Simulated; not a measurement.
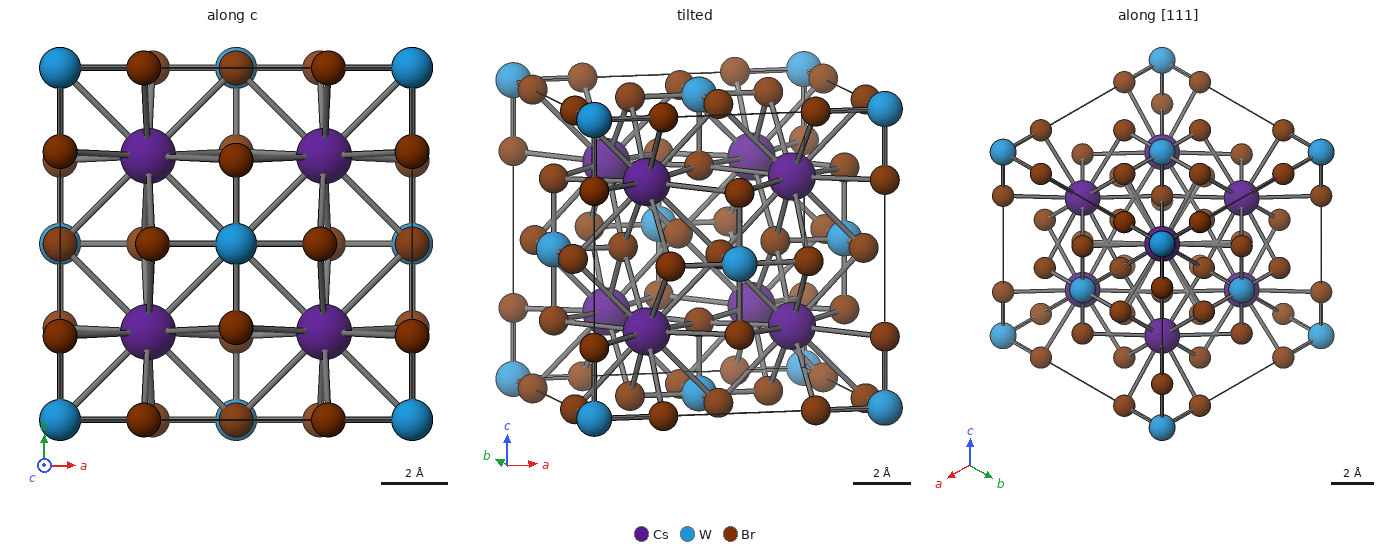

Shown here is a ball-and-stick view of the crystal, taken along the c axis, slightly off an axis and along [111]. The conventional unit cell is outlined; an atom on or near a face, edge or corner is repeated at each equivalent position.

Lattice: a = 10.73 Å, b = 10.73 Å, c = 10.73 Å, α = 90.00°, β = 90.00°, γ = 90.00°.

The composition is Cs$_{2}$WBr$_{6}$.

Q: Identify the Bravais lattice.

A: Face-centred cubic.

Q: Describe the environment of the Br atoms.

A: Four Cs and one W in a distorted square pyramidal arrangement (about 3.8 Å to Cs, 2.6 Å to W).

Q: What are the neighbours of Cs?

A: Each Cs has twelve Br in a cuboctahedral arrangement at about 3.8 Å.

Q: What is the topology of the bonding, in broad terms?

A: With all bonds counted the structure is a three-dimensional framework. Leaving out the bonds to Cs, what remains is separate WBr6 groups.

The cell started as a structure as deposited in the Crystallography Open Database. Earlier steps of the study may have refined or changed the cell and positions. It went into a calculation with the program.

The run behind this (9 atoms in its input) took 2.1 min of wall time on one thread of Arm Neoverse V2. The command was `dft run input.yaml --threads 1 --pin off --max-ram 2560MiB --backend cpu --events-out ev --progress --plain --runs-dir out`. The host was shared with other jobs. The program was a development build.
